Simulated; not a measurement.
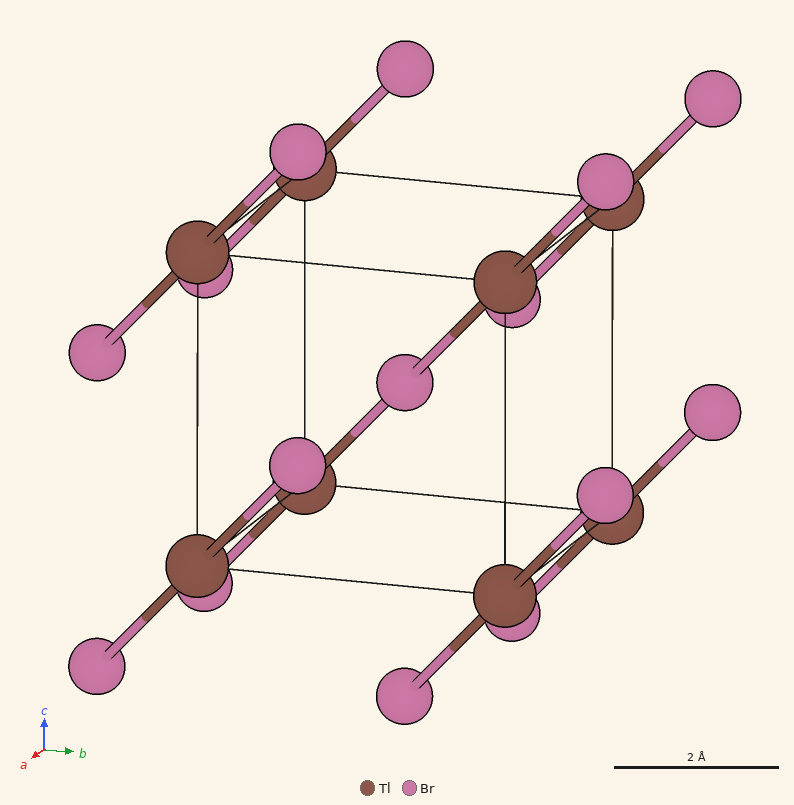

Crystal structure, ball-and-stick style, seen slightly off an axis. The lines enclose the unit cell; boundary atoms appear with their images. Atoms just outside the outline that bond to atoms inside are added.

TlBr, a = 3.987 Å, b = 3.987 Å, c = 3.987 Å, α = 90.21°, β = 90.21°, γ = 90.21°. Strictly the space group is R-3m (No. 166, within 0.01 Å). It is a distorted form of a primitive cubic structure, space group Pm-3m (No. 221) within 0.25 Å: caesium chloride (CsCl, B2) type. The cell started as a structure type filled with these elements by a generator (whether the compound takes this form wasn't checked). The cell was then strained or its atoms displaced on purpose. It was run through an electronic-structure code as a DFT input.

This one geometry was computed with an electronic-structure code (DFT, plane waves, PAW) at three levels of theory: HSE06, r2SCAN and PBE. It was relaxed with r2SCAN and then strained.

How does the band gap change with the level of theory?

Answer. PBE: a gap of 1.87 eV, direct; r2SCAN: a gap of 2.31 eV, direct; HSE06: a gap of 2.56 eV, direct.

Collect the results in a table.

Answer.
| level | cutoff (eV) | k-mesh of the run's cell | gap (eV) | pressure (GPa) |
| --- | --- | --- | --- | --- |
| HSE06 | 420 | 4×4×4 | 2.56 | 0.9 |
| r2SCAN | 500 | 6×6×6 | 2.31 | 0.2 |
| PBE | 420 | 6×6×6 | 1.87 | 1.1 |

Gaps are taken on the k-mesh, the band path or extra points of each run.

Wall time of the runs with 2 atoms in the input: PBE single point, 1.4 s; r2SCAN single point, 2.6 s; HSE06 single point, 24 s. They ran on 4 threads (processor not recorded). Launch command: `dft run input.yaml --threads 4 --pin off --max-ram 3686MiB --backend cpu --events-out ev --progress --plain --runs-dir out`. This isn't a like-for-like benchmark. The program was a development build.
